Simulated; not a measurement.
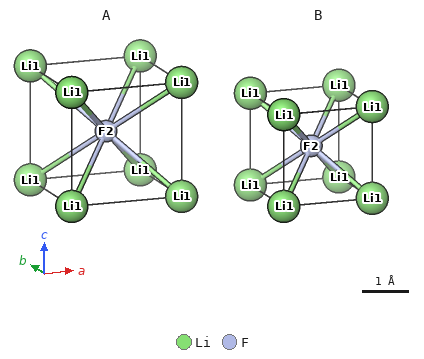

Two geometries of crystalline LiF (built on the CsCl type), drawn at one scale. One is the start of a relaxation, the other its converged end. A ball-and-stick model of the cell of the calculation, seen slightly off an axis.

Computed with DFT, PBE, plane waves, PAW. Settings: plane-wave cutoff 420 eV; k-point mesh 12 × 12 × 12; occupations fermi dirac; smearing width 0.02 eV; no spin polarisation; cell and atoms relaxed; force threshold 0.005 eV/Å.

Q: Which of the two is the end point?

A: Structure A is the relaxed one. The atoms keep their places relative to the cell (all moves are under 0.005 Å). Cell: a = b = c 2.062 → 2.560 Å (+24.2 %). Volume +91.5 %. Some distances before and after: Li1–Li1 2.062 → 2.560 Å, Li1–F2 1.785 → 2.217 Å. The space group stays Pm-3m (No. 221). Over 11 accepted moves (15 points after the start) the energy falls by 1236 meV per atom. All forces vanish by symmetry, so only the cell relaxes. The pressure goes from 174.94 to 0.01 GPa. At 4 points the geometry stayed and the basis and grid were re-selected for the new cell (energy shift of 158 meV per atom at most each time). The run took 21 s on 2 threads of Intel(R) Xeon(R) Processor @ 2.50GHz (Skylake/Cascade Lake), on a shared host, peak memory 0.3 GiB.
